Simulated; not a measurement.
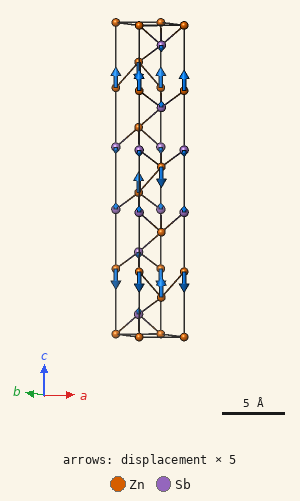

This is a relaxation of solid Zn3Sb2 (built on the tetradymite_166 type) (coarse preliminary run). The starting structure is drawn; blue arrows show the displacements (the part carried along by the change of the cell is left out), magnified 5 times.

The picture is a ball-and-stick view of the conventional cell (3 times the calculation's cell), seen from a free direction. Lengths and directions refer to the drawn axes.

Case: anti-tetradymite type (R-3m, No. 166).

These are results of an electronic-structure code, DFT PBE, scalar-relativistic, plane waves, PAW, not measurements. Set-up: plane-wave cutoff 420 eV; k-point mesh 6 × 6 × 6; occupations gaussian; smearing width 0.1 eV; no spin polarisation; cell and atoms relaxed; force threshold 0.04 eV/Å; at most 70 steps.

**Which element moves most?**

Zinc: up to 0.35 Å, against 0.12 Å for antimony.

**What happened in the run?**

The largest moves relative to the cell, 0.35 Å, are those of Zn atoms. By element the largest moves are Zn 0.35 Å, Sb 0.12 Å. The drawn cell changes as follows: a = b 3.672 → 3.985 Å (+8.5 %), c 25.529 → 23.841 Å (−6.6 %); the volume changes by +10.0 %. Some distances before and after: Zn–Zn 3.046 → 2.661 Å, Sb–Zn 2.574 → 2.803 Å, Sb–Zn 2.718 → 2.864 Å. Bond angles that change, for instance: Zn–Zn–Zn 74.1° → 97.0°, Zn–Zn–Sb 96.9° → 86.1°, Zn–Zn–Sb 168.7° → 175.3°. The space group stays R-3m (No. 166). The energy falls by 207 meV per atom in 4 accepted moves (5 points after the start). Largest force component: 1.9 eV/Å at the start, 0.02 eV/Å at the end. The pressure goes from 12.31 to 0.09 GPa. The SCF was repeated once at an unchanged geometry on a basis and grid sized afresh for the cell, which shifted the energy by 1.1 meV per atom at most. Cost: 57 s on 1 thread of Arm Neoverse V2, on a shared host, peak memory 0.42 GiB.
